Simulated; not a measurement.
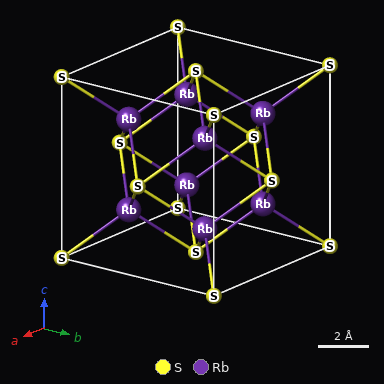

Structure drawing (ball-and-stick), viewed from a general direction. The frame is the conventional unit cell; atoms at its boundary are shown with their periodic copies.

Rb2S, space group Fm-3m (No. 225), a = 7.77 Å, b = 7.77 Å, c = 7.77 Å, α = 90.00°, β = 90.00°, γ = 90.00°.

Theory: G0W0 on PBE, plane waves, PAW. Numerical settings: wavefunction cutoff 420 eV, k-points about 0.35 Å⁻¹ apart, no spin polarisation.

Question: Predict the gap.

Answer: A semiconductor with a GW gap of 3.48 eV on the k-mesh; by the Kohn–Sham levels that the GW step starts from, with a gap of 2.02 eV, indirect; the smallest direct gap is 2.39 eV.

The structure was taken from a structure type filled with these elements by a generator (whether the compound takes this form wasn't checked). Earlier steps of the study may have refined or changed the cell and positions. A calculation with the program used it as input.

Cost: the run behind this (3 atoms in its input) took 15 min on 2 threads of Arm Neoverse V2, with a peak memory of 1.8 GiB. The host was shared with other jobs. The program was a development build.
